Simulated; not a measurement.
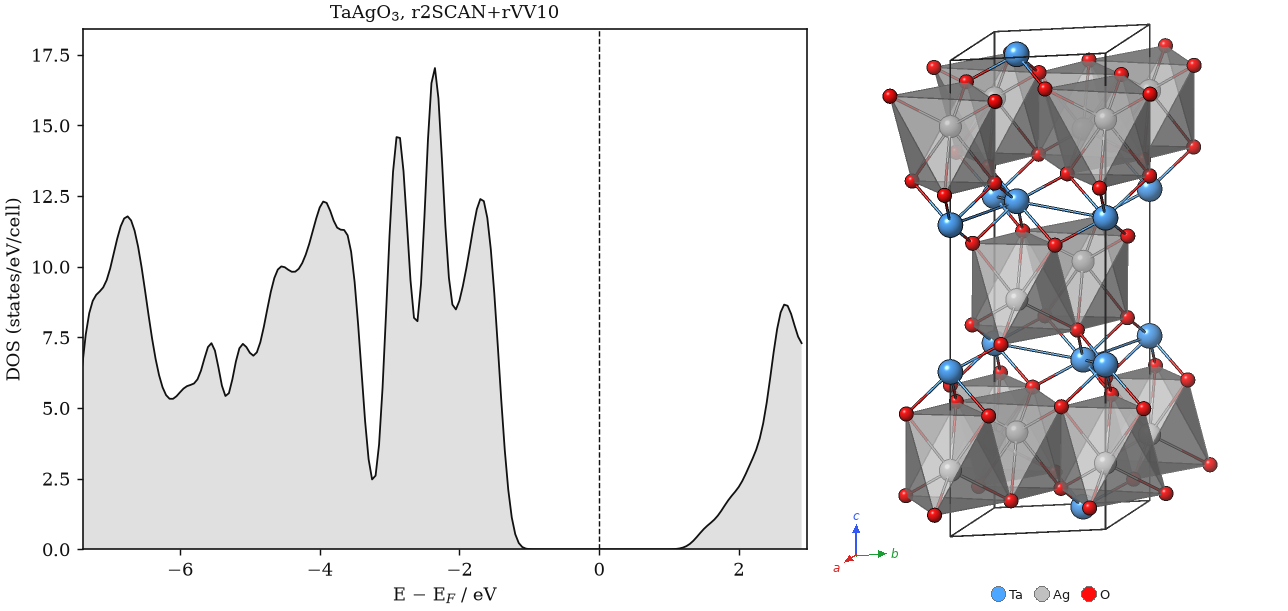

Density of states, beside the structure. Energies are counted from the Fermi level. The curve is built from the levels of the k mesh with Gaussians 0.3 eV wide, which also blur the band edges.

System: TaAgO3, space group R-3 (No. 148), 10 atoms in the cell, NaNbO3-148 type type.

```cif
data_structure
_symmetry_space_group_name_H-M 'R-3:H'
_symmetry_Int_Tables_number 148
_cell_length_a 5.3452
_cell_length_b 5.3452
_cell_length_c 16.2094
_cell_angle_alpha 90.000
_cell_angle_beta 90.000
_cell_angle_gamma 120.000
_cell_volume 401.08
loop_
_atom_site_label
_atom_site_type_symbol
_atom_site_symmetry_multiplicity
_atom_site_Wyckoff_symbol
_atom_site_fract_x
_atom_site_fract_y
_atom_site_fract_z
_atom_site_occupancy
Ta1 Ta 6 c 0.33333 0.66667 0.01237 1
Ag1 Ag 6 c 0.00000 0.00000 0.13896 1
O1 O 18 f 0.26930 0.32287 0.26471 1
```

Method: DFT, r2SCAN+rVV10, plane waves, PAW, no spin polarisation, 6×6×6 k mesh, 500 eV cutoff, Fermi-Dirac smearing of 0.03 eV.

> Is there a gap at the Fermi level, and how wide?

There is a gap; over the k points computed it is 2.70 eV.

> Where is the tallest peak of the filled states in the window?

Within the window shown, the tallest peak of the filled states lies 1.0 eV under the valence-band top, at about 17 states per eV and cell.

Spin-orbit coupling is left out, which matters for Ta.

Timing: the r2SCAN+rVV10 single point behind this (10 atoms in its input) took 17 s (wall time) on 4 threads of Arm Neoverse V2. Command: `dft run input.yaml --threads 4 --pin off --max-ram 4608MiB --backend cpu --events-out ev --progress --plain --runs-dir out`. The host was shared, and the program was a development build.
